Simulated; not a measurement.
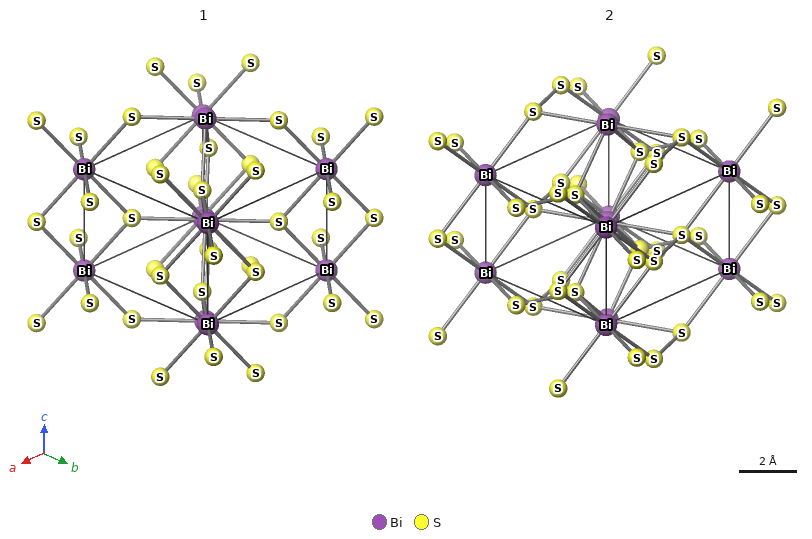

Two geometries of solid BiS2 (built on the MgF2-58 type type), drawn at one scale. One is the start of a relaxation, the other its converged end. The picture is a ball-and-stick view of the cell of the calculation, seen from a free direction.

Level of theory: DFT, PBEsol, plane waves, PAW. Set-up: plane-wave cutoff 420 eV; k-point mesh 4 × 4 × 6; occupations fermi dirac; smearing width 0.03 eV; no spin polarisation; cell and atoms relaxed; force threshold 0.01 eV/Å; at most 120 steps.

Q: Which of the two is the end point?

A: Structure 2 is the relaxed one. The energy falls by 0.983 eV per cell of the calculation in 13 accepted moves (15 points after the start). Largest force component: 0.086 eV/Å at the start, 0.00085 eV/Å at the end. The pressure goes from 5.93 to −0.01 GPa. The line search rejected the trial step at point 11 of the run, counted from 0. The SCF was repeated once at an unchanged geometry on a basis and grid sized afresh for the cell, which shifted the energy by 0.3 meV per cell of the calculation at most. The largest moves relative to the cell, 0.98 Å, are those of S atoms. Bi stays in place. The drawn cell changes as follows: a 6.034 → 6.270 Å (+3.9 %), b 6.152 → 5.991 Å (−2.6 %), c 4.018 → 3.870 Å (−3.7 %); the volume changes by −2.5 %. Near-neighbour distances that change, for instance: S–S 4.098 → 2.332 Å, Bi–S 2.618 → 2.830 Å. Among the angles between lasting bonds that change: Bi–S–Bi 129.8° → 113.9°, S–Bi–S 80.5° → 93.9°, S–Bi–S 99.5° → 86.1°. The space group stays Pnnm (No. 58). The run took 2.5 min on 2 threads of AMD EPYC (Zen 3), on a shared host, peak memory 0.53 GiB.
